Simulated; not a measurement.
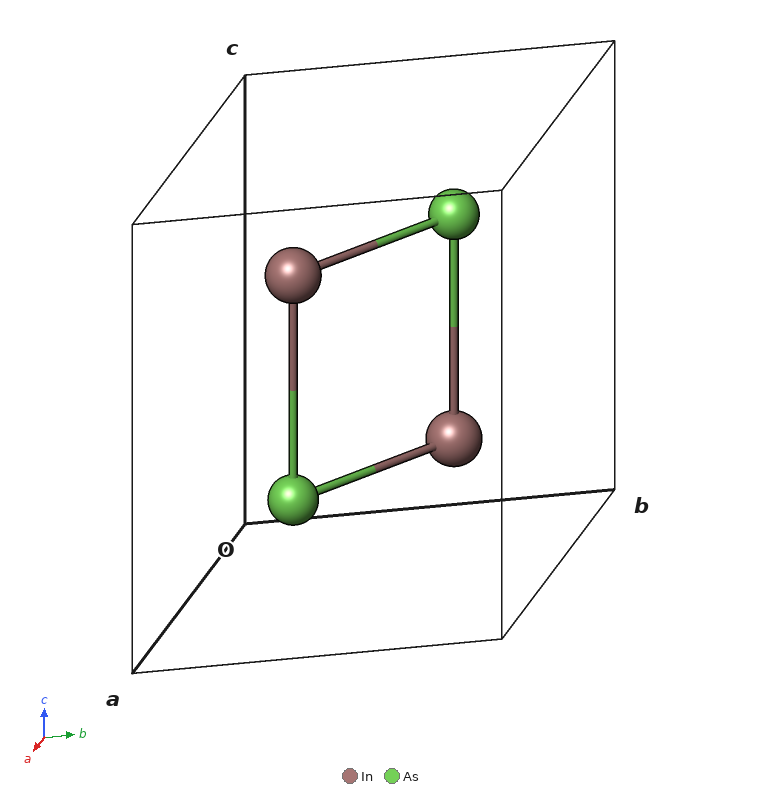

One unit cell is drawn above. Crystal: InAs, the geometry relaxed with DFT, r2SCAN, plane waves, PAW; the starting structure was generated, so it need not be a known form of this composition. The drawing is computed from the coordinates (standard cell, symmetry found to 0.002 Å).

```
CELL_PARAMETERS angstrom
4.60763 0.00000 0.00000
-2.30382 3.99033 0.00000
0.00000 0.00000 5.99624
ATOMIC_POSITIONS crystal
In 0.33333 0.66667 0.25000
In 0.66667 0.33333 0.75000
As 0.66667 0.33333 0.25000
As 0.33333 0.66667 0.75000
```

Q: What is its point group?

A: 6/mmm (D6h), order 24, hexagonal system: one sixfold axis, six twofold axes, seven mirror planes, an inversion centre.

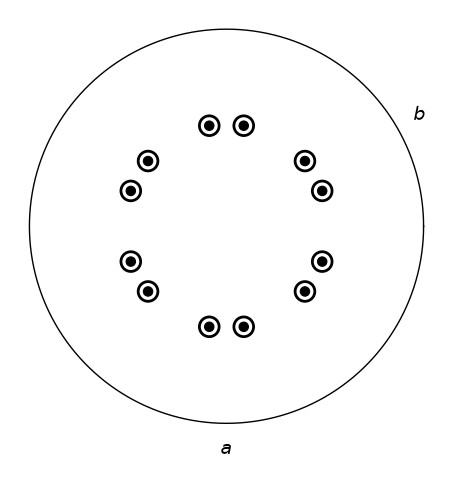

Stereographic projection: filled dots lie in the upper hemisphere, open rings in the lower. The poles are one general form. The c axis points at the viewer.

Q: What does this class allow?

A: Class 6/mmm is centrosymmetric, so neither piezoelectric nor pyroelectric; it is not chiral. Its Laue class is 6/mmm.

Time and hardware: the r2SCAN relaxation behind this (4 atoms in its input) took 1.7 min on 2 threads (processor not recorded). The program was a development build.
